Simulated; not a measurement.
## ThSi: density-of-states calculation (part 2 of 2)

ThSi (8 atoms in the cell); DFT PBE+U by linear response, scalar-relativistic, plane waves, PAW, no spin polarisation; cutoff 420 eV, 4×6×4 k-mesh, Gaussian smearing of 0.05 eV. It belongs to a series of runs on one base structure; here: U by self-consistent.

Geometry of the input (Å; fractional positions):
```
7.9268  0.0000  0.0000
0.0000  4.1294  0.0000
0.0000  0.0000  5.8844
Th 0.8209  0.2500  0.1231
Th 0.3209  0.2500  0.3769
Th 0.1791  0.7500  0.8769
Th 0.6791  0.7500  0.6231
Si -0.0391  0.2500  0.6295
Si 0.4609  0.2500  0.8705
Si 1.0391  0.7500  0.3705
Si 0.5391  0.7500  0.1295
```

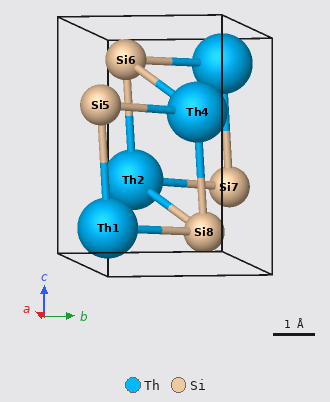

The structure (ball-and-stick view of the cell of the calculation, seen at an oblique angle; atoms are numbered from 1 in the order of the input).

## Log, continued
```
SCF iter   1: F=—  HF=-55482.159081 eV  |F-HF|=—  |Δ(HF+E_count)|=         —  Δρ=5.43e-5  dr2=7.56e-6  ethr=4.13e-6  ⟨swp⟩=15.8  Hψ=17210  notcnv=7
preconditioner: auto → Kerker (q_TF=auto, 2.271 Å⁻¹)  [metal: Δε(μ)=0.023 eV  Ē_g=10.749 eV  σ=0.050 eV  W_gap=0.25  n_scr=38 (ndim 8)  ℏωp=20.0 eV  f_vac=0.000  D(μ)=3.68/eV (n_scr^D=20)]
SCF iter   2: F=—  HF=-55482.159108 eV  |F-HF|=—  |Δ(HF+E_count)|=   2.67e-5  Δρ=2.22e-5  dr2=1.34e-6  ethr=1.18e-8  ⟨swp⟩=7.7  Hψ=6394  notcnv=0
SCF iter   3: F=—  HF=-55482.159107 eV  |F-HF|=—  |Δ(HF+E_count)|=   3.12e-7  Δρ=7.34e-6  dr2=1.41e-7  ethr=2.09e-9  ⟨swp⟩=5.3  Hψ=3666  notcnv=0
iter 4 solved again at ethr=1.09e-11 eV; its pass at ethr=2.21e-10 eV (dr2=7.01e-9 eV) is discarded
SCF iter   4: F=—  HF=-55482.159107 eV  |F-HF|=—  |Δ(HF+E_count)|=   1.65e-8  Δρ=1.68e-6  dr2=7.06e-9  ethr=1.09e-11  ⟨swp⟩=5.1  Hψ=9019  notcnv=0
SCF iter   5: F=—  HF=-55482.159107 eV  |F-HF|=—  |Δ(HF+E_count)|=   2.46e-9  Δρ=4.04e-7  dr2=2.34e-10  ethr=1.09e-11  ⟨swp⟩=4.1  Hψ=3548  notcnv=0
SCF iter   6: F=—  HF=-55482.159107 eV  |F-HF|=—  |Δ(HF+E_count)|=  1.38e-10  Δρ=1.89e-7  dr2=4.20e-11  ethr=1.00e-12  ⟨swp⟩=5.0  Hψ=3955  notcnv=0
SCF iter   7: F=-55482.159107 eV  HF=-55482.159107 eV  |F-HF|=2.91e-11  |Δ(HF+E_count)|=  5.09e-11  Δρ=6.34e-8  dr2=4.91e-12  ethr=1.00e-12  ⟨swp⟩=2.0  Hψ=2892  notcnv=0
SCF 4 converged in 7 iterations: F = -55482.159107 eV  dr2 = 4.91e-12
NSCF: frozen V_eff on 36 k-points
NSCF: frozen V_eff on 40 k-points
DFPT response loops at q = (0, 0, 0) (fractional): mixed as the last ones told, above
NSCF: frozen V_eff on 80 k-points
DFPT response loops at q = (0, 0, -0.5) (fractional): mixed as the last ones told, above
NSCF: frozen V_eff on 80 k-points
DFPT response loops at q = (0, -0.5, 0) (fractional): mixed as the last ones told, above
NSCF: frozen V_eff on 80 k-points
DFPT response loops at q = (0, -0.5, -0.5) (fractional): mixed as the last ones told, above
LR-U cycle 4: largest |computed − input| of the U and V asked for = 0.0019 eV
LR-U result after 4 cycle(s), on the 1×2×2 q mesh at shift [0, 0, 0]:
  orbit [0, 1, 2, 3]: n₀ = 0.3256, χ₀ = -0.1472 eV⁻¹, χ = -0.1170 eV⁻¹, U = 1.749 eV (written back: yes)
  q = [0.0000, 0.0000, 0.0000], weight 0.2500: sites [0] shifted on 40 pairs of k-points with 40 bands, 4 passes, the loops' stops and last bands leave some 5.1e-5 eV⁻¹ in χ
  q = [0.0000, 0.0000, -0.5000], weight 0.2500: sites [0] shifted on 40 pairs of k-points with 40 bands, 4 passes, the loops' stops and last bands leave some 5.1e-5 eV⁻¹ in χ
  q = [0.0000, -0.5000, 0.0000], weight 0.2500: sites [0] shifted on 40 pairs of k-points with 40 bands, 4 passes, the loops' stops and last bands leave some 4.9e-5 eV⁻¹ in χ
  q = [0.0000, -0.5000, -0.5000], weight 0.2500: sites [0] shifted on 40 pairs of k-points with 40 bands, 4 passes, the loops' stops and last bands leave some 4.9e-5 eV⁻¹ in χ
SCF iter   1: F=—  HF=-55483.024006 eV  |F-HF|=—  |Δ(HF+E_count)|=         —  Δρ=2.91e-2  dr2=2.32e0  ethr=3.10e-3  ⟨swp⟩=6.4  Hψ=7012  notcnv=0
preconditioner: auto → Kerker (q_TF=auto, 2.271 Å⁻¹)  [metal: Δε(μ)=0.046 eV  Ē_g=10.775 eV  σ=0.050 eV  W_gap=0.47  n_scr=38 (ndim 8)  ℏωp=20.0 eV  f_vac=0.000  D(μ)=2.81/eV (n_scr^D=12)]
SCF iter   2: F=—  HF=-55482.486068 eV  |F-HF|=—  |Δ(HF+E_count)|=   5.38e-1  Δρ=1.76e-2  dr2=8.16e-1  ethr=3.10e-3  ⟨swp⟩=3.9  Hψ=2787  notcnv=0  defer=95
SCF iter   3: F=—  HF=-55482.158888 eV  |F-HF|=—  |Δ(HF+E_count)|=   3.27e-1  Δρ=2.13e-3  dr2=7.69e-3  ethr=1.27e-3  ⟨swp⟩=3.2  Hψ=2741  notcnv=0  defer=95
SCF iter   4: F=—  HF=-55482.160350 eV  |F-HF|=—  |Δ(HF+E_count)|=   1.46e-3  Δρ=4.17e-4  dr2=3.15e-4  ethr=1.20e-5  ⟨swp⟩=2.0  Hψ=2066  notcnv=0  defer=95
SCF iter   5: F=—  HF=-55482.160317 eV  |F-HF|=—  |Δ(HF+E_count)|=   3.26e-5  Δρ=6.74e-5  dr2=7.30e-6  ethr=4.92e-7  ⟨swp⟩=2.5  Hψ=2366  notcnv=0  defer=95
SCF iter   6: F=—  HF=-55482.160316 eV  |F-HF|=—  |Δ(HF+E_count)|=   1.14e-6  Δρ=1.20e-5  dr2=3.79e-7  ethr=1.14e-8  ⟨swp⟩=2.0  Hψ=2594  notcnv=0  defer=95
SCF iter   7: F=-55482.160316 eV  HF=-55482.160316 eV  |F-HF|=8.11e-9  |Δ(HF+E_count)|=   6.61e-8  Δρ=2.99e-6  dr2=2.56e-8  ethr=1.56e-10  ⟨swp⟩=19.2  Hψ=12322  notcnv=0
SCF 5 converged in 7 iterations: F = -55482.160316 eV  dr2 = 2.56e-8
SCF converged after 7 iterations
Free energy (F): -55482.160316 eV
Harris-Foulkes:  -55482.160316 eV  (|F-HF|=8.11e-9)
Internal energy: -55482.155711 eV  (E = F + TS)
E sigma→0 (E₀):  -55482.158013 eV
Entropy (-TS):   -0.004605 eV (-0.576 meV/atom)
Fermi energy:    13.513892 eV
--- Per-component energies (eV) ---
  E_band       = 12.798203
  E_kinetic    = 1060.643593
  E_local      = -1397.579468  (includes V_loc(G=0)·N_el)
  E_nonlocal   = 721.667295
  E_hartree    = 358.436325
  E_xc         = -1782.190333
  E_vxc        = -904.767732  (∫ρ·V_xc dr)
  E_hubbard    = 1.109984  (on-site DFT+U / exact-exchange correction)
  E_vhub       = 1.080915  (the Hubbard potential's part of the band-sum identity)
  E_paw        = -50236.318347  (= ΣΔE_a)
  E_vpaw       = -185.118209  (= ΣTr[D̂ρ^β])
  E_aug_tail   = 0.000024  (compensation charges beyond the density's cutoff)
  E_ewald      = -4207.924785
  E_smearing   = -0.004605  (= −TS)
  E_closure    = 0.000000  (closes the sum)
  Σ components = -55482.160316   (vs F -55482.160316, Δ=0.00e0)
--- Forces (eV/Å), atoms counted from 1 ---
  atom   1  Th     0.01022598     0.00000000     0.00705336
  atom   2  Th     0.01022598     0.00000000    -0.00705336
  atom   3  Th    -0.01022598     0.00000000    -0.00705336
  atom   4  Th    -0.01022598     0.00000000     0.00705336
  atom   5  Si     0.00536452    -0.00000000    -0.01959920
  atom   6  Si     0.00536452     0.00000000     0.01959920
  atom   7  Si    -0.00536452     0.00000000     0.01959920
  atom   8  Si    -0.00536452    -0.00000000    -0.01959920
  max |Σ_I F_I| component: 6.94e-18 eV/Å
--- Stress (GPa, compression-positive) ---
        2.076701       0.000000       0.000000
        0.000000       2.321776       0.000000
        0.000000       0.000000       2.212794
  P = ⅓ Tr σ = 2.2038 GPa (22.038 kbar)
--- Band table (eV; the first three rows and the last of 36) ---
  k-point 0: bands = ["-26.2546", "-26.2095", "-26.1649", "-26.1383", "-4.6870", "-4.6843", "-4.6562", "-4.2253", "-4.1937", "-4.1898", "-3.9844", "-3.8283", "-3.7770", "-3.6958", "-3.6421", "-3.5961", "3.3905", "4.9942", "7.1897", "7.9737", "8.9231", "10.1518", "10.1597", "10.2516", "11.2675", "11.5091", "12.2785", "12.4025", "13.0728", "13.1884", "13.2305", "13.4974", "13.5434", "13.8165", "14.0843", "14.1084", "14.3825", "14.6413", "14.8701", "14.9588"]
  k-point 1: bands = ["-26.2418", "-26.1989", "-26.1786", "-26.1485", "-4.8211", "-4.5557", "-4.4787", "-4.3784", "-4.1357", "-4.0809", "-3.9363", "-3.8411", "-3.8380", "-3.8143", "-3.6943", "-3.6620", "3.7474", "4.8579", "7.4014", "7.8782", "9.0360", "10.1539", "10.1894", "10.7076", "11.0490", "11.3566", "11.4444", "12.5412", "12.6705", "13.0609", "13.1580", "13.5213", "13.5397", "13.6485", "13.7184", "14.3805", "14.5956", "14.8269", "14.9638", "15.1423"]
  k-point 2: bands = ["-26.2106", "-26.2106", "-26.1735", "-26.1735", "-4.7335", "-4.7335", "-4.2784", "-4.2784", "-4.0649", "-4.0649", "-3.9914", "-3.9914", "-3.8173", "-3.8173", "-3.7695", "-3.7695", "4.4249", "4.4249", "7.6584", "7.6584", "9.8469", "9.8469", "10.4614", "10.4614", "10.8016", "10.8016", "11.8361", "11.8361", "12.2465", "12.2465", "13.5202", "13.5202", "13.7031", "13.7031", "14.6005", "14.6005", "14.6727", "14.6727", "14.9533", "14.9533"]
  k-point 35: bands = ["-26.1792", "-26.1792", "-26.1792", "-26.1792", "-4.7355", "-4.7355", "-4.7355", "-4.7355", "-4.1138", "-4.1138", "-4.1138", "-4.1138", "-3.7573", "-3.7573", "-3.7573", "-3.7573", "5.8336", "5.8336", "5.8336", "5.8336", "9.9732", "9.9732", "9.9732", "9.9732", "11.4738", "11.4738", "11.4738", "11.4738", "12.5225", "12.5225", "12.5225", "12.5225", "14.6383", "14.6383", "14.6383", "14.6383", "15.2359", "15.2359", "15.2359", "15.2359"]
Occupation matrices written to [file]
--- Löwdin populations: 8 sites ---
  site symbol       q [e]
     0     Th     11.8958
     1     Th     11.8958
     2     Th     11.8958
     3     Th     11.8958
     4     Si      4.0361
     5     Si      4.0361
     6     Si      4.0361
     7     Si      4.0361
  spilling = 0.004260 (of n_electrons = 64.000000)
--- Occupation matrices: 4 shells (run DFT+U table (all-electron-ortho-atomic); ε = 1.85e-3) ---
  Th0 f_5F: site group Cs (m)
  Th0 f_5F -      Tr n = 0.1628  λ = 0.013 0.019 0.020 0.022 0.025 0.026 0.038  [yz2 0.59 A''(1.00) | 3× z(x2-y2) 0.26 A'(0.67) | 2× z3 0.25 A'(0.50) | x(x2-3y2) 0.44 A'(1.00)]
  Th1 f_5F: site group Cs (m)
  Th1 f_5F -      Tr n = 0.1628  λ = 0.013 0.019 0.020 0.022 0.025 0.026 0.038  [yz2 0.59 A''(1.00) | 3× z(x2-y2) 0.26 A'(0.67) | 2× z3 0.25 A'(0.50) | x(x2-3y2) 0.44 A'(1.00)]
  Th2 f_5F: site group Cs (m)
  Th2 f_5F -      Tr n = 0.1628  λ = 0.013 0.019 0.020 0.022 0.025 0.026 0.038  [yz2 0.59 A''(1.00) | 3× z(x2-y2) 0.26 A'(0.67) | 2× z3 0.25 A'(0.50) | x(x2-3y2) 0.44 A'(1.00)]
  Th3 f_5F: site group Cs (m)
  Th3 f_5F -      Tr n = 0.1628  λ = 0.013 0.019 0.020 0.022 0.025 0.026 0.038  [yz2 0.59 A''(1.00) | 3× z(x2-y2) 0.26 A'(0.67) | 2× z3 0.25 A'(0.50) | x(x2-3y2) 0.44 A'(1.00)]
  Tr n, λ and their labels are of the run-group-symmetrised matrices; stabiliser: 16 of 16 elements of G0×{1,Θ} (closed), max defect 4.1e-17 at τ = 3.9e-4
```

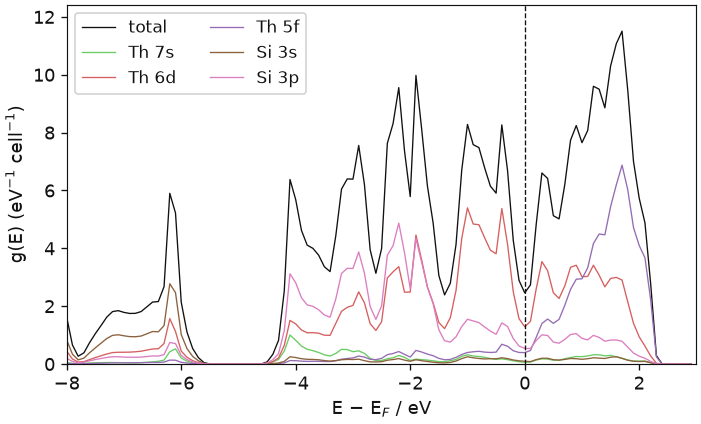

Density of states (projected on Löwdin-orthogonalised atomic shells), with energies from the Fermi level. There are states at the Fermi level: a metal at this level of theory.

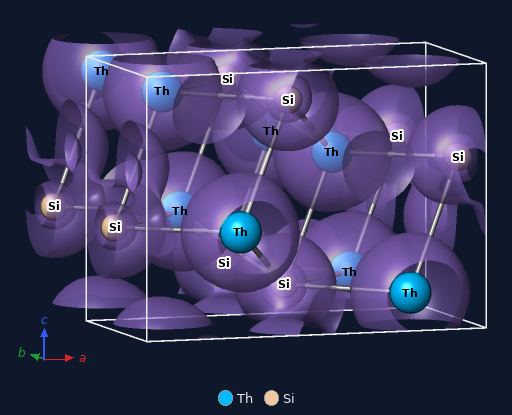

Isosurface of the valence pseudo-density at 0.3 e/Å³ (purple), seen slightly off an axis. Sticks mark near contacts. The outline is the cell set on symmetry axes. At this value the density is joined into chains; it holds about 65 % of the electrons treated as valence (semicore included). It is pinched off along the Th–Si (3.04 Å), Th–Si (3.11 Å) and Th–Si (3.18 Å) contacts. On the grid the lowest density along these lines, outside the cores, is 0.24 e/Å³ (Th–Si, 3.04 Å), 0.22 e/Å³ (Th–Si, 3.11 Å) and 0.2 e/Å³ (Th–Si, 3.18 Å). The plotted fields are those of the smooth pseudo-waves, so they aren't physical inside the PAW spheres.

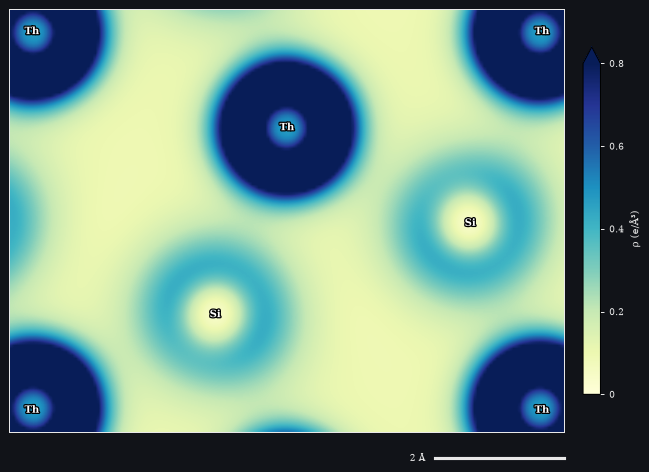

Valence charge density (pseudo) on the (010) plane of the conventional cell. The section cuts through Th and Si sites. Th–Si (3.11 Å): ρ is about 0.22 e/Å³ halfway. Th–Si (3.18 Å): the density is about 0.2 e/Å³ at the midpoint. Away from the nuclei the density in this plane falls to 0.09 e/Å³ at its lowest.

## Summary

- outcome: converged
- space group (tolerance 0.01 Å): Pnma (62)
- electrons treated: 64
- free energy: −55482.1603 eV
- Fermi energy: 13.514 eV
- gap on the k-point mesh: none (metallic)
- pressure: 2.20 GPa
- largest force (length of the vector): 0.020 eV/Å
- hardware: 8 threads of Arm Neoverse V1, 24 GiB of memory available, shared host
- wall time: 4.1 min (CPU time 31 min)
- peak memory: 1.8 GiB

## Remarks

Warnings of the run: the SCF threshold is looser than advised for the printed stress. Spin–orbit coupling is left out, which matters for Th.
